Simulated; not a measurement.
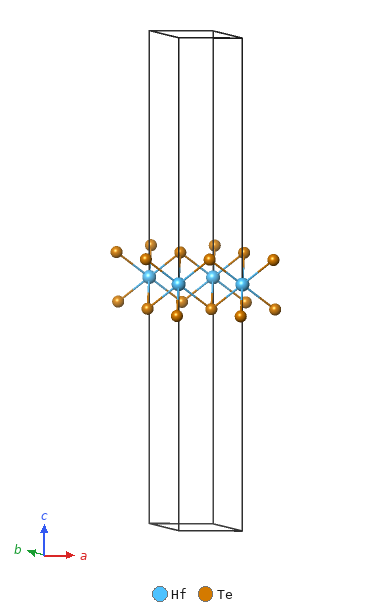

We look at a ball-and-stick model of the crystal from the side at a slight tilt. The frame is the simulation cell; atoms at its boundary are shown with their periodic copies. Atoms just outside the outline that bond to atoms inside are added.

HfTe$_{2}$, a = 4.03 Å, b = 4.03 Å, c = 31.35 Å, α = 90.00°, β = 90.00°, γ = 120.00°.

Level of theory and settings: unnamed code, DFT, PBE0, plane waves, PAW, a 420 eV plane-wave basis, k-grid 6×6×1, no spin polarisation.

### What is the electronic character?

A semiconductor at this level, with a gap of 0.97 eV, indirect; the smallest direct gap is 1.81 eV.

The cell started as a structure type filled with these elements by a generator (whether the compound takes this form wasn't checked). Earlier steps of the study may have refined or changed the cell and positions. It was run through an electronic-structure code as a DFT input.

The PBE0 single point behind this (3 atoms in its input) took 97 s (wall time) on one NVIDIA H100 GPU, with 2 threads of AMD EPYC 7R13 (Zen 3). The host was shared, and the program was a development build.
